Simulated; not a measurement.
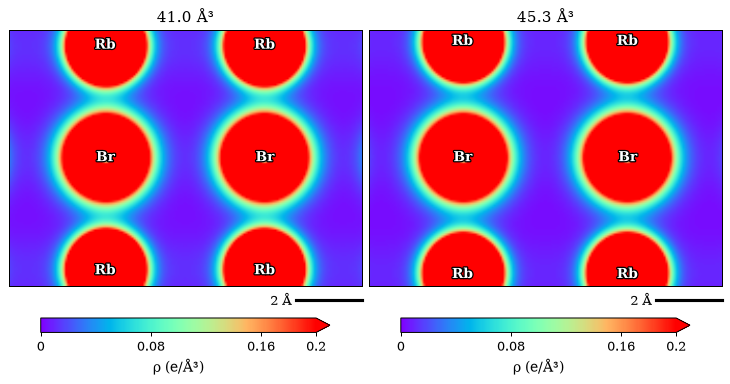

RbBr. The valence charge density (pseudo) of cells scaled evenly to different volumes (given per atom above each panel), on the (011̄) plane of each (indices in the axes of the cell below), at one length scale and on one colour scale.

Level of theory: DFT, PBE, PAW with the program's default frozen-core files, scalar-relativistic.

The largest cell:

```
Rb Br
1.0
     0.00000    3.56512    3.56512
     3.56512    0.00000    3.56512
     3.56512    3.56512    0.00000
Rb Br
1 1
Cartesian
  0.0000 0.0000 0.0000
  3.5651 3.5651 3.5651
```

| volume (Å³/atom) | Rb–Br contact in the plane (Å) | ρ at its midpoint (e/Å³) | pressure (GPa) | gap on the mesh (eV) | 
| --- | --- | --- | --- | --- |
| 41.00 | 3.448 | 0.077 | 0.7 | 4.32 | 
| 43.16 | 3.508 | ? | ? | ? | 
| 45.31 | 3.565 | 0.063 | −0.5 | 4.08 | 

Question: Estimate the missing row, and compare with the calculation.

Answer: Over the known rows ln ρ falls by 1.72 per Å of Rb–Br distance (the line through the two), which gives 0.069 e/Å³ at 3.508 Å; the calculation gives 0.069 e/Å³. For the pressure, a straight line in volume between the neighbouring rows gives 0.1 GPa; the calculation gives 0.0. For the gap on the mesh, a straight line in volume between the neighbouring rows gives 4.20 eV; the calculation gives 4.19.

Cost: 3 timed runs behind this (inputs of 2 atoms) took 3.4 to 11 s of wall time each, on one thread (processor not recorded). Launch command: `dft run input.yaml --threads 1 --pin off --max-ram 2048MiB --backend cpu --events-out ev --progress --plain --runs-dir out`. The program was a development build.
